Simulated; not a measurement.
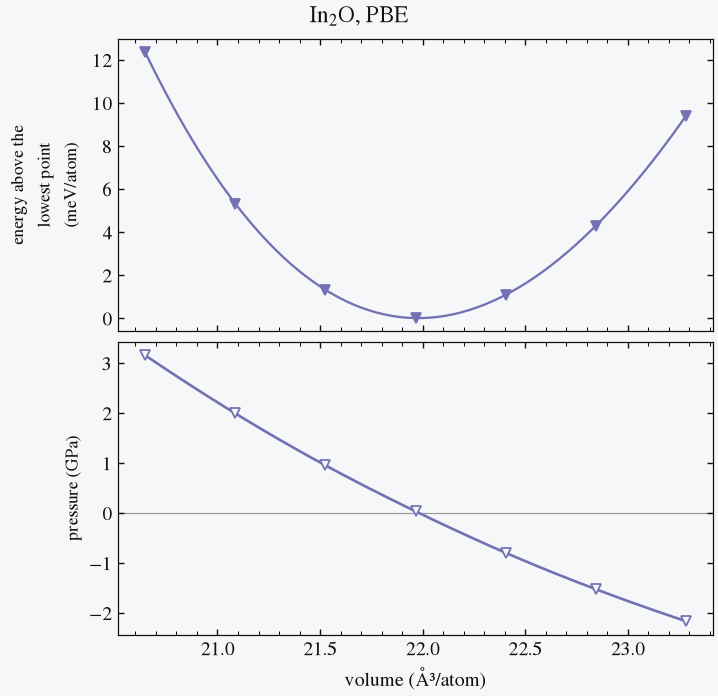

The figure shows the energy above the lowest point and pressure against volume for In₂O, space group Fm-3m (No. 225) (one of a set of cubic test structures, which need not be the stable phase).

How it was computed, with a development build: equation of state of a cubic crystal from periodic Kohn-Sham density functional theory without spin, third-order Birch-Murnaghan fit to the free energies; pressure corrected for the finite basis. Level: PBE.

structure type antifluorite; atoms in cell 3; space group number 225; lattice centring face-centred primitive; k mesh 15×15×15; occupation method Fermi–Dirac; occupation width 0.06123 eV; wave cutoff 700 eV; datasets hard PAW; density tolerance 1e−09 eV; bands 28; density cutoff ratio 4; search for lower states default.

Question: What equilibrium volume and bulk modulus follow from the curve?

Answer: A third-order Birch–Murnaghan fit gives V0 = 21.98 Å³/atom, B0 = 43.4 GPa and B′ = 4.9.

Question: What does the pressure do across the range?

Answer: It falls from 3.153 GPa at volume 20.65 Å³/atom to −2.169 GPa at 23.28 Å³/atom, and changes sign near 21.98 Å³/atom.

Caveats: cubic model structure, not the ambient form.
